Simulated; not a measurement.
System: AlAs.

Calculation: relaxed lattice of one prototype by several density functionals, zero stress, symmetry kept, spin-unpolarised plane waves.

```json
{"setting": "prototype", "value": "zincblende"}
{"setting": "atoms in cell", "value": "2"}
{"setting": "periodic directions", "value": "3"}
```

Describe the result: the volume per atom by functional. The cases: LDA; HSE06; PBE; r2SCAN; PBEsol.

The least value, 22.290 Å³, is that of LDA, and the largest, 23.496 Å³, that of PBE.

| functional | volume per atom (Å³) | lattice constant a (Å) |
| --- | --- | --- |
| LDA | 22.290 | 5.629 |
| HSE06 | 22.936 | 5.682 |
| PBE | 23.496 | 5.728 |
| r2SCAN | 22.880 | 5.678 |
| PBEsol | 22.841 | 5.675 |

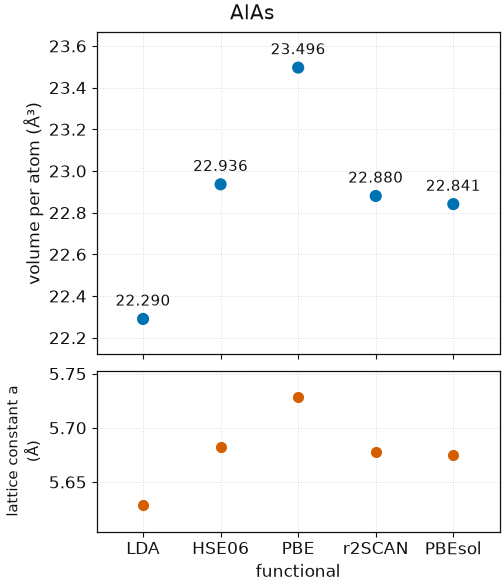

Run times: 5 timed runs behind this (inputs of 2 atoms) took 1.7 to 21 s of wall time each (median 3.3 s), on 4 threads of Arm Neoverse V2. The hosts were shared, and the program was a development build.
